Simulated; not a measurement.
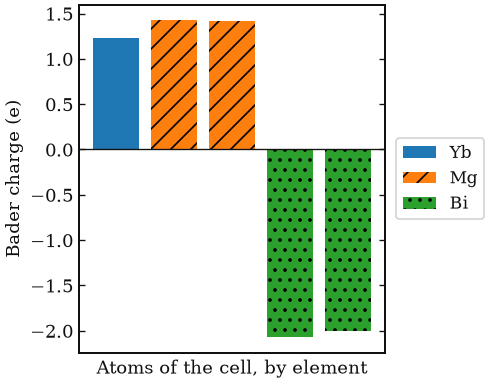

Describe the figure.

Bader charges of the atoms (positive: electrons lost). System: YbMg2Bi2, space group P1, 5 atoms in the cell. Method: DFT with PBE, PAW plane waves, Ueff = 2.62 eV on Yb f, spin-polarised, 5×5×3 k mesh, 420 eV cutoff, Fermi-Dirac smearing of 0.1 eV.

The Bader charges are Mg +1.42 e, Yb +1.23 e and Bi from −2.07 to −2.01 e. Summed over the cell, Mg gives up most (2.8 e) and Bi takes most (4.1 e).

The atoms aren't at rest in this cell (largest force 1.7 eV/Å), so the relaxed material can differ. The run started without moments. Spin-orbit coupling is left out, which matters for Bi and Yb.

Run time: the run behind this (5 atoms in its input) needed 1.8 min on one thread (processor not recorded). The program was a development build.
